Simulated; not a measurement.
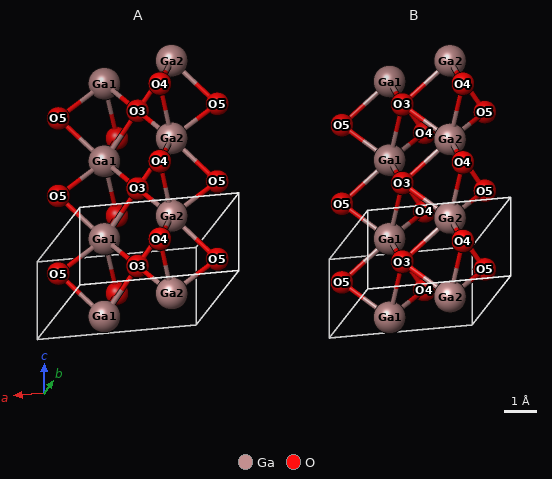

Two geometries of a crystal of Ga₂O₃ (a generated structure, set up in P-62m) (coarse preliminary run), drawn at one scale. One is the start of a relaxation, the other its converged end. The picture is a ball-and-stick view of the cell of the calculation, repeated 1 × 1 × 3 with one cell outlined, seen from a free direction.

Method: DFT PBE, scalar-relativistic, plane waves, PAW. Set-up: plane-wave cutoff 420 eV; k-point mesh 6 × 6 × 6; occupations gaussian; smearing width 0.1 eV; no spin polarisation; cell and atoms relaxed; force threshold 0.04 eV/Å; at most 70 steps.

Which geometry has the lower energy?

Answer. Structure A is the relaxed one. The largest moves relative to the cell, 0.87 Å, are those of O3, O4 and O5. O4 goes along +a. Ga stays in place. The volume changes by +22.1 %, with a = b 4.754 → 5.287 Å (+11.2 %), c 2.690 → 2.655 Å (−1.3 %). Near-neighbour distances that change, for instance: Ga1–O3 2.079 → 2.023 Å. Among the angles between lasting bonds that change: Ga1–O3–Ga2 135.2° → 179.1°, Ga1–O3–Ga2 82.6° → 98.0°. The space group, which depends on the tolerance, stays P-62m (No. 189). The energy falls by 262 meV per atom in 8 accepted moves (10 points after the start). The largest force component goes from 1.6 to 0.0033 eV/Å. Pressure: 0.28 GPa at the start and 0.22 GPa at the end. At 2 points the geometry stayed and the basis and grid were re-selected for the new cell (energy shift of 30.9 meV per atom at most each time). The run took 64 s on 1 thread of Arm Neoverse V1 (shared host), peak memory 0.36 GiB.
